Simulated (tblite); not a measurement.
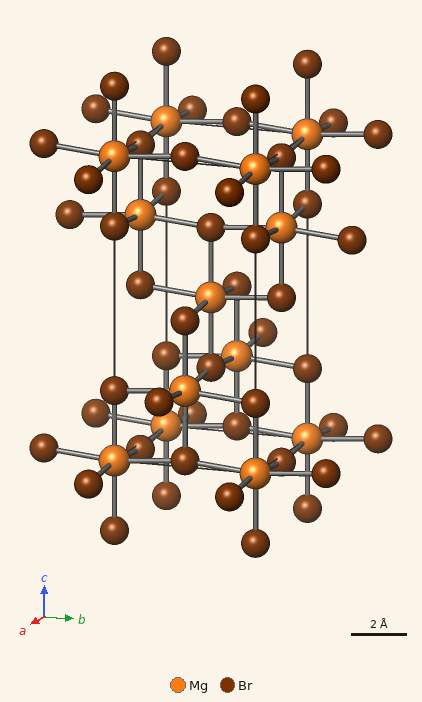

The input geometry (ball-and-stick view of the cell 2 times as large as that of the calculation, set on its symmetry axes, seen slightly off an axis; bonded neighbours outside the cell are drawn too). An atom can appear more than once, as a periodic image. Near neighbours in the periodic cell (some may lie outside the picture): Mg has 6 Br at 2.66 to 2.77 Å; Br has 3 Mg at 2.66 to 2.77 Å.

Single-point calculation, with input and output: MgBr₂

- system: MgBr₂ (I4₁/amd, 6 atoms in the cell)
- method: GFN1-xTB tight binding on a periodic cluster of cells at the zone centre (tblite 0.8.0)

The structure was built on a prototype by a generator. The geometry comes from this level: r2SCAN (a point of a series of volumes). It belongs to a series of runs on one base structure; here: volume +6%.

**What the program printed**
```
------------------------------------------------------------
  cycle        total energy    energy error   density error
------------------------------------------------------------
      1     -135.2224778386  -1.3503989E+02   7.2089649E-01
      2     -137.1576931224  -1.9352153E+00   3.1438776E-01
      3     -137.5288056927  -3.7111257E-01   2.9565004E-01
      4     -138.0705860499  -5.4178036E-01   4.9933787E-02
      5     -138.1155698581  -4.4983808E-02   5.0060639E-03
      6     -138.1160256577  -4.5579963E-04   3.4843260E-04
      7     -138.1160261560  -4.9827588E-07   2.6494275E-04
      8     -138.1160274478  -1.2918428E-06   6.3405575E-06
      9     -138.1160274485  -6.4633809E-10   3.8744935E-06
------------------------------------------------------------

 total:                                   1.354 sec
energy_per_cell -469.79106738153484
homo -11.327878516862393
lumo -9.601262069865378
stress [[-1.6996732915038595, -9.118716153935718e-10, 8.440235976747814e-07], [-9.118716180469189e-10, -1.6996708744625757, 2.171067329226856e-07], [8.440235976673526e-07, 2.1710673288525978e-07, -1.3245142058876451]]
charges [0.34904425719597076, 0.349044888030542, -0.1745228398282156, -0.17452228206629383, -0.17452190038612522, -0.17452199552799375]
electrons 32.0
```

The run was set up as follows.

**Input**
```python
import json
from ase import Atoms
from ase.build import make_supercell
from ase.units import Bohr, GPa, Hartree
from tblite.interface import Calculator

atoms = Atoms(['Mg', 'Mg', 'Br', 'Br', 'Br', 'Br'],
              cell=[[-2.76407085, 2.76407085, 5.77724025], [2.76407085, -2.76407085, 5.77724025], [2.76407085, 2.76407085, -5.77724025]],
              scaled_positions=[[0.75, 0.25, 0.5], [0.0, 0.0, 0.0], [0.520194962, 0.020194962, 0.5], [0.770194962, 0.770194962, 0.0], [0.229805038, 0.229805038, 0.0], [0.979805038, 0.479805038, 0.5]],
              pbc=True)
cluster = make_supercell(atoms, [[0, 2, 2], [2, 0, 2], [1, 1, 0]])
calc = Calculator('GFN1-xTB', cluster.numbers, cluster.positions / Bohr, lattice=cluster.cell[:] / Bohr, periodic=cluster.pbc)
calc.set('temperature', 0.02 / Hartree)
calc.set('max-iter', 150)
res = calc.singlepoint()
levels = res.get('orbital-energies') * Hartree
nv = round(res.get('orbital-occupations').sum() / 2)
cells = len(cluster) // len(atoms)
out = {'energy_per_cell': res.get('energy') * Hartree / cells, 'homo': levels[nv - 1], 'lumo': levels[nv],
       'stress': (-res.get('virial') * Hartree / cluster.get_volume() / GPa).tolist(), 'charges': res.get('charges')[:len(atoms)].tolist(), 'electrons': 2 * nv / cells}
json.dump(out, open('results.json', 'w'))
for key, value in out.items():
    print(key, value)
```

Launched with:
```bash
python run.py
```

**Results in brief**

```json
{"quantity": "outcome", "value": "converged"}
{"quantity": "space group (tolerance 0.01 Å)", "value": "I4₁/amd (141)"}
{"quantity": "electrons treated", "value": "32"}
{"quantity": "total energy", "value": "−469.7911 eV"}
{"quantity": "band gap", "value": "1.73 eV"}
{"quantity": "pressure", "value": "−1.57 GPa"}
{"quantity": "hardware", "value": "1 thread of Arm Neoverse V2, 24 GiB of memory available, shared host"}
{"quantity": "wall time", "value": "1.8 s"}
{"quantity": "peak memory", "value": "0.11 GiB"}
```
